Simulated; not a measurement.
## Ca: 5 runs along one coordinate

System: Ca (Fd-3m, 2 atoms in the cell).
Method: DFT, RPBE, plane waves (420 eV) with PAW, scalar-relativistic, no spin polarisation.

The 5 runs differ only in the geometry, by an even scaling of the cell at fixed fractional positions.

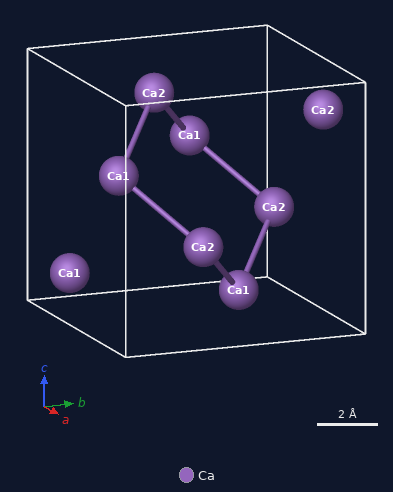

Figure 1. The structure of run 3 (ball-and-stick view of the cell 4 times as large as that of the calculation, set on its symmetry axes, seen slightly off an axis; atoms are numbered from 1 in the order of the input).

**Input of run 3**
```yaml
crystal:
  lattice:
    - [0.0, 4.3904456109, 4.3904456109]
    - [4.3904456109, 0.0, 4.3904456109]
    - [4.3904456109, 4.3904456109, 0.0]
  atoms:
    - { symbol: Ca, position: [0.125, 0.125, 0.125] }
    - { symbol: Ca, position: [0.875, 0.875, 0.875] }
hamiltonian:
  xc: rpbe
  pseudopotentials:
    kind: paw
    paw:
      Ca: "pseudopotentials/Ca.paw"
basis:
  ecutwfc: 420
  fft_grid_basis: typed
kpoints:
  mp_grid: { grid: [7, 7, 7], shift: [0, 0, 0] }
magnetization:
  spin_polarized: false
scf:
  occupations: { method: fermi_dirac, width: 0.1 }
  lower_state_search: "off"
output:
  stress: true
```

Run 4 differs from it as follows:
```diff
-    - [0.0, 4.3904456109, 4.3904456109]
-    - [4.3904456109, 0.0, 4.3904456109]
-    - [4.3904456109, 4.3904456109, 0.0]
+    - [0.0, 4.5045338339, 4.5045338339]
+    - [4.5045338339, 0.0, 4.5045338339]
+    - [4.5045338339, 4.5045338339, 0.0]
```

**Results, with one run withheld**

```tsv
run	volume per atom (Å³)	free energy per atom, from the lowest run given (meV)	pressure (GPa)
1	74.475	19.80	0.62
2	81.245	2.63	0.21
3	84.630	0.00	0.04
4	91.401	?	?
5	94.786	9.57	−0.32
```

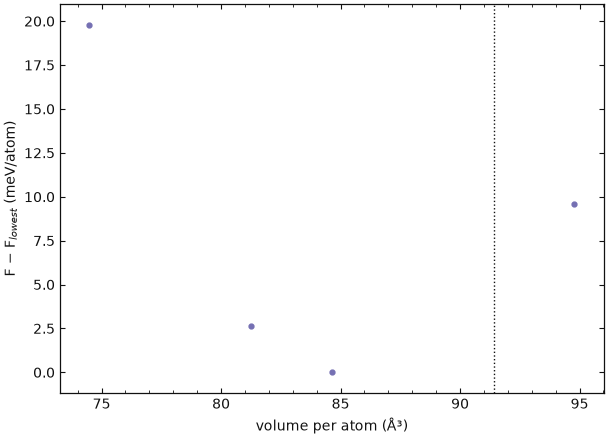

Figure 2. Free energy per atom of the runs given; the dotted line marks run 4.

What should run 4 give?

A quadratic polynomial in V^(−2/3) (the Birch–Murnaghan form), fitted to the 4 runs given, misses them by at most 0.10 meV per atom. With x = V^(−2/3) − 0.05245 Å⁻², it reads F = 0.67106 + 1469.3 x + 8.0812e+05 x² (meV per atom). At run 4 it gives 4.12 meV per atom, and the run itself gives 3.93. The slope of the fit gives a pressure −dF/dV of −0.21 GPa there, and the run prints −0.22 GPa. The fit has its minimum at 85.462 Å³ per atom, where V d²F/dV² gives 3.58 GPa: the bulk modulus at this level, since symmetry fixes the shape and the positions.

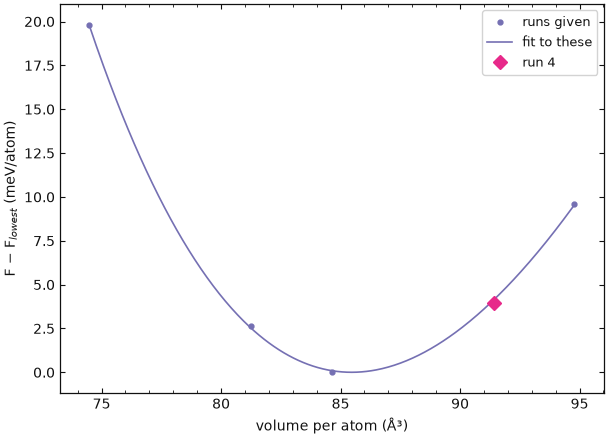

Figure 3. The fit and the withheld run.

**Output, shortened to warnings, some set-up lines, iterations and results (run 4)**
```
Basis set: ecut = 420 eV, 3527 PW (Γ)
Symmetry: 48 space group operations
k-points: 20 of 343
Initial density: superposition of atomic densities (neutral atoms: chi_scale 0, normalization atom), corrected by the library's trained network
[...]
SCF iter   1: F=—  HF=-3640.460928 eV  |F-HF|=—  |Δ(HF+E_count)|=         —  Δρ=1.74e-3  dr2=1.90e-2  ethr=1.77e-3  ⟨swp⟩=8.2  Hψ=4310  notcnv=0
SCF iter   2: F=—  HF=-3640.465570 eV  |F-HF|=—  |Δ(HF+E_count)|=   4.64e-3  Δρ=5.83e-4  dr2=2.83e-3  ethr=9.49e-5  ⟨swp⟩=2.0  Hψ=558  notcnv=0
SCF iter   3: F=—  HF=-3640.466389 eV  |F-HF|=—  |Δ(HF+E_count)|=   8.19e-4  Δρ=1.81e-4  dr2=3.18e-4  ethr=1.41e-5  ⟨swp⟩=2.0  Hψ=402  notcnv=0
SCF iter   4: F=—  HF=-3640.466543 eV  |F-HF|=—  |Δ(HF+E_count)|=   1.54e-4  Δρ=4.63e-5  dr2=6.08e-6  ethr=1.59e-6  ⟨swp⟩=2.0  Hψ=488  notcnv=0
SCF iter   5: F=—  HF=-3640.466644 eV  |F-HF|=—  |Δ(HF+E_count)|=   1.01e-4  Δρ=1.60e-5  dr2=5.65e-7  ethr=3.04e-8  ⟨swp⟩=3.2  Hψ=660  notcnv=0
SCF iter   6: F=-3640.466647 eV  HF=-3640.466647 eV  |F-HF|=4.51e-8  |Δ(HF+E_count)|=   3.18e-6  Δρ=5.24e-6  dr2=5.90e-8  ethr=5.00e-10  ⟨swp⟩=5.2  Hψ=1092  notcnv=0
SCF 1 converged in 6 iterations: F = -3640.466647 eV  dr2 = 5.90e-8
SCF converged after 6 iterations
Free energy (F): -3640.466647 eV
Harris-Foulkes:  -3640.466647 eV  (|F-HF|=4.51e-8)
Internal energy: -3640.363756 eV  (E = F + TS)
E sigma→0 (E₀):  -3640.415201 eV
Entropy (-TS):   -0.102891 eV (-51.446 meV/atom)
Fermi energy:    1.123136 eV
--- Per-component energies (eV) ---
  E_band       = -448.517033
  E_kinetic    = 545.706203
  E_local      = -2256.333948  (includes V_loc(G=0)·N_el)
  E_nonlocal   = 125.081119
  E_hartree    = 799.603451
  E_xc         = -269.693426
  E_vxc        = -334.569810  (∫ρ·V_xc dr)
  E_paw        = -1723.625664  (= ΣΔE_a)
  E_vpaw       = -127.596829  (= ΣTr[D̂ρ^β])
  E_aug_tail   = -0.000013  (compensation charges beyond the density's cutoff)
  E_ewald      = -860.998995
  E_core_change = -0.102483  (= ΣΔE_core)
  E_smearing   = -0.102891  (= −TS)
  E_closure    = 0.000000  (closes the sum)
  Σ components = -3640.466647   (vs F -3640.466647, Δ=0.00e0)
--- Stress (GPa, compression-positive) ---
       -0.215446       0.000000      -0.000000
        0.000000      -0.215446      -0.000000
        0.000000       0.000000      -0.215446
  P = ⅓ Tr σ = -0.2154 GPa (-2.154 kbar)
```

Run times: 5 timed runs behind this (RPBE equation of state; inputs of 2 atoms) took 1.3 to 1.5 s of wall time each (median 1.4 s), on 2 threads (processor not recorded). The program was a development build.
